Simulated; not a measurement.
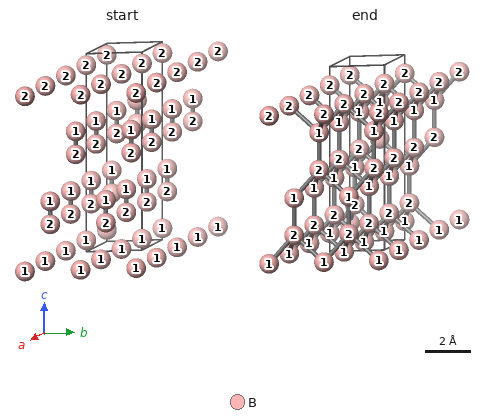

The structure of a crystal of B (built on the O_166 type) (coarse preliminary run) before (left) and after (right) a relaxation, at one scale.

Style: ball-and-stick. Shown: the conventional cell (3 times the calculation's cell), repeated 4 × 2 × 1 with one cell outlined, slightly off an axis. Lengths and directions refer to the drawn axes.

Case: O type (R-3m, No. 166).

Level of theory: DFT PBE, scalar-relativistic, plane waves, PAW. Settings: plane-wave cutoff 420 eV; k-point mesh 9 × 9 × 9; occupations gaussian; smearing width 0.1 eV; no spin polarisation; cell and atoms relaxed; force threshold 0.04 eV/Å; at most 70 steps.

**Summarise the run.**

The largest moves relative to the cell, 0.36 Å, are those of B1 and B2. B1 goes along +c. Cell: a = b 2.501 → 2.466 Å (−1.4 %), c 8.984 → 8.391 Å (−6.6 %). Volume −9.2 %. Some distances before and after: B1–B2 1.037 → 1.682 Å, B1–B2 (another image) 2.433 → 1.808 Å. New near contacts form: B1–B2 (2.43 → 1.81 Å). The space group stays R-3m (No. 166). After 8 accepted moves (10 points after the start) the energy has fallen by 12.361 eV per cell of the calculation. Largest force component: 55 eV/Å at the start, 0.0012 eV/Å at the end. The pressure goes from 157.52 to 0.01 GPa. At 2 points the geometry stayed and the basis and grid were re-selected for the new cell (energy shift of 1.8 meV per cell of the calculation at most each time). The run took roughly 10 core-seconds on a shared host.
